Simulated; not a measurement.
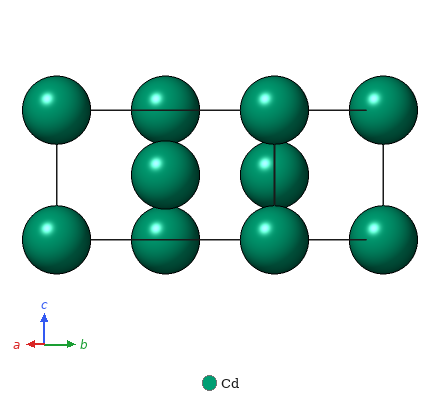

Cd (P6/mmm, No. 191): a calculation's starting geometry; the starting structure was generated, so it need not be a known form of this composition.

```cif
data_structure
_symmetry_space_group_name_H-M 'P 1'
_symmetry_Int_Tables_number 1
_cell_length_a 4.9258
_cell_length_b 4.9258
_cell_length_c 2.9308
_cell_angle_alpha 90.000
_cell_angle_beta 90.000
_cell_angle_gamma 120.000
_cell_volume 61.58
loop_
_atom_site_label
_atom_site_type_symbol
_atom_site_fract_x
_atom_site_fract_y
_atom_site_fract_z
_atom_site_occupancy
Cd1 Cd 0.00000 0.00000 0.00000 1
Cd2 Cd 0.33333 0.66667 0.50000 1
Cd3 Cd 0.66667 0.33333 0.50000 1
```

Q: What will a dark-field STEM-like image along [210] show? Simulated incoherent Z contrast: every atom adds Z^1.7 spread by a probe of 0.69 Å full width; channelling and multiple scattering are left out. The probe carries 25 % of its weight in a tail 2.5 times as wide. The display is stretched by a gamma of 0.8; percentages refer to the linear signal. Shot noise was added.

A: The columns repeat on a rectangular net of 2.46 × 2.93 Å (plane group p2mm). The brightest columns hold 2 Cd per repeat; in falling brightness follow 1 Cd (about 50 %). Brightness is counted from the darkest point of the image. The closest visible columns (Cd and Cd) are 1.47 Å apart in projection. Along the beam the structure repeats every 8.53 Å (by the cell; the image doesn't show it).

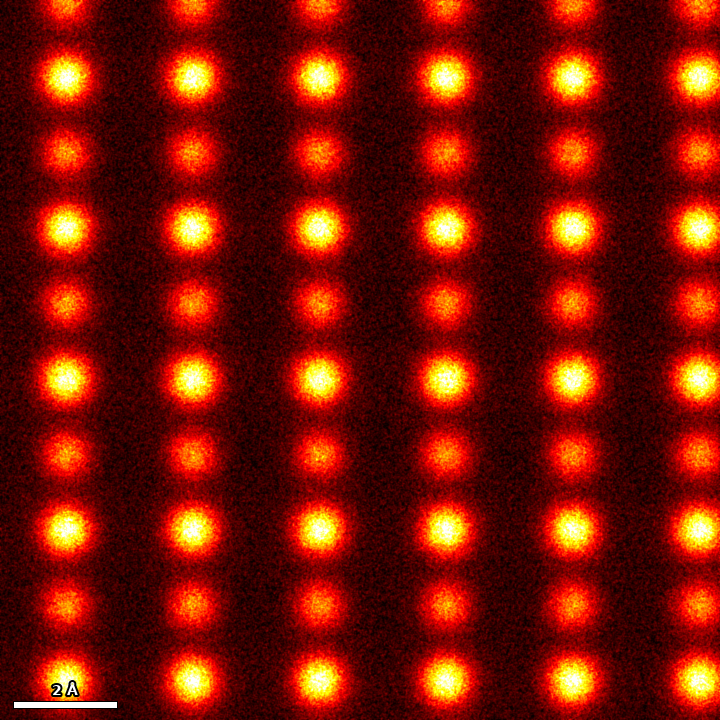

The simulated image.

The calculation behind this (3 atoms in its input) needed 6.5 s of wall time on 2 threads (processor not recorded). The program was a development build.
